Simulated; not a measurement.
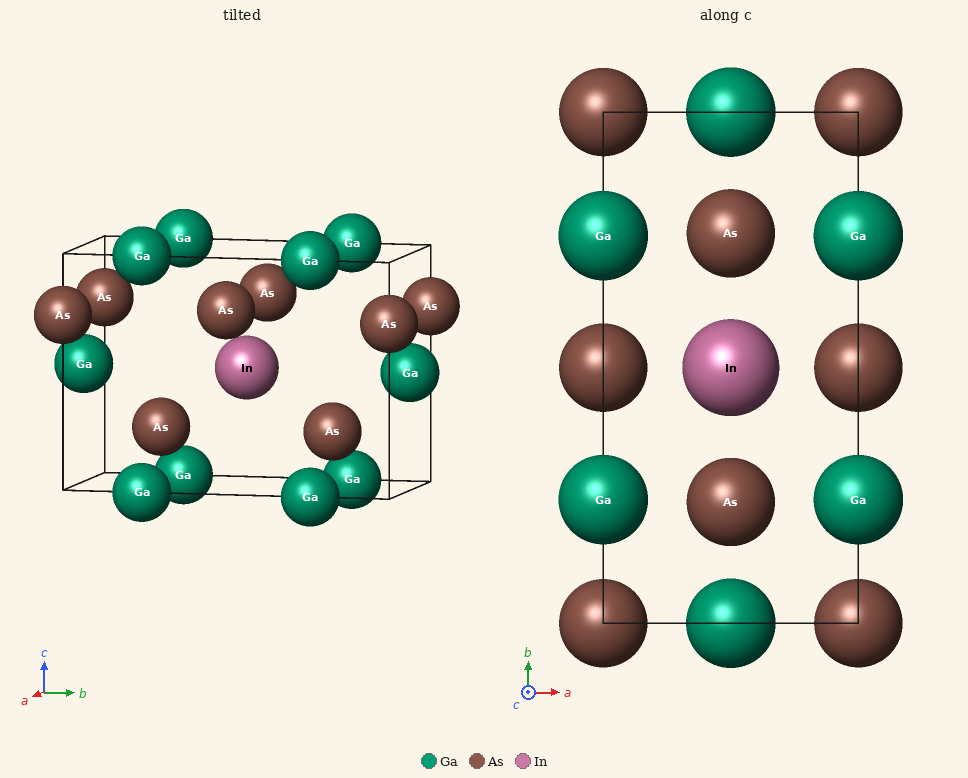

View slightly off an axis and along the c axis, drawn as a spheres-only model. One conventional unit cell is framed, with atoms on its boundary repeated.

InGa3As4, space group Pmm2 (No. 25), a = 4.080 Å, b = 8.175 Å, c = 5.779 Å, α = 90.00°, β = 90.00°, γ = 90.00°. Origin of the cell: a structure type filled with these elements by a generator (whether the compound takes this form wasn't checked). Earlier steps of the study, as a rule a relaxation of our own, may have changed the cell and positions, so they can lie some per cent off the listed ones. It was run through an electronic-structure code as a DFT input.

This one geometry was computed with an electronic-structure code (DFT, plane waves, PAW) at three levels of theory: PBE, r2SCAN and HSE06. It was relaxed beforehand with r2SCAN.

**Which level gives the highest pressure at this volume, and what does that say about its equilibrium volume?**

Highest: PBE (2.5 GPa), which points to the largest equilibrium volume. Lowest, with the smallest volume: r2SCAN (0.0 GPa) and HSE06 (0.5 GPa). Levels within 0.5 GPa of each other can't be told apart.

**How does the band gap change with the level of theory?**

PBE: a gap of 0.11 eV, direct; r2SCAN: a gap of 0.57 eV, direct; HSE06: a gap of 0.96 eV, direct.

**Collect the results in a table.**

| level | cutoff (eV) | k-mesh of the run's cell | gap (eV) | pressure (GPa) |
| --- | --- | --- | --- | --- |
| PBE | 420 | 6×4×4 | 0.11 | 2.5 |
| r2SCAN | 500 | 6×4×4 | 0.57 | 0.0 |
| HSE06 | 420 | 4×2×4 | 0.96 | 0.5 |

Gaps are taken on the k-mesh, the band path or extra points of each run.

Wall-clock times with 8 atoms in the input: r2SCAN single point, 27 s; PBE band structure, 33 s; HSE06 single point, 3.7 min. They ran on 4 threads of Arm Neoverse V2. Launch command: `dft run input.yaml --threads 4 --pin off --max-ram 6451MiB --backend cpu --events-out ev --progress --plain --runs-dir out`. Each time covers all that its run computed. The hosts were shared with other jobs. The program was a development build.
